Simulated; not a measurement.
System: TiSe, space group Pm-3m (No. 221) (cell built by us, not taken from a database).

Structure:
```yaml
crystal:
  lattice:
    - [3.20359, 0.00000, 0.00000]
    - [0.00000, 3.20359, 0.00000]
    - [0.00000, 0.00000, 3.20359]
  atoms:
    - { symbol: Ti, position: [0.00000, 0.00000, 0.00000] }
    - { symbol: Se, position: [0.50000, 0.50000, 0.50000] }
```

How it was computed, with an electronic-structure code: plane-wave DFT, no spin polarisation; energies at scaled volumes of the given cell, shape and fractions fixed, counted from the fit's minimum, third-order Birch-Murnaghan fit. Level: PBE.

- k mesh: 8×8×8
- occupations: Fermi–Dirac
- smearing width: 0.05 eV
- potentials: built-in PAW
- wave cutoff: 420 eV
- density cutoff: 1680 eV

What does the calculation give for the energy against volume? The volume takes the values 15.45, 15.78, 16.11, 16.44, 16.77, 17.10, 17.43 Å³/atom.

A third-order Birch–Murnaghan fit gives V0 = 16.43 Å³/atom, B0 = 116 GPa and B′ = 4.3. The energy is 23.59 meV/atom at volume 15.45 Å³/atom and 19.67 meV/atom at 17.43 Å³/atom; the lowest computed point is at volume 16.44 Å³/atom (0.00 meV/atom).

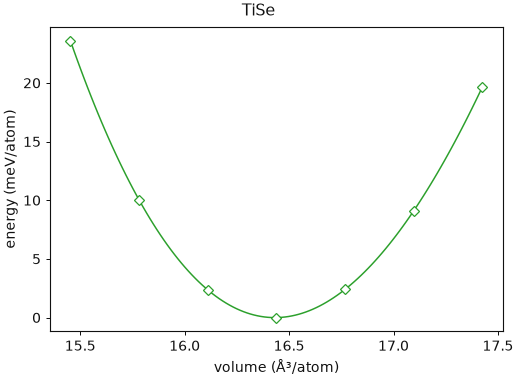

Run time: a run of the PBE equation of state behind this (2 atoms in its input) took 7.5 s (wall time) on one thread of Intel Xeon at 2.3 GHz. The host was shared, and the program was a development build.
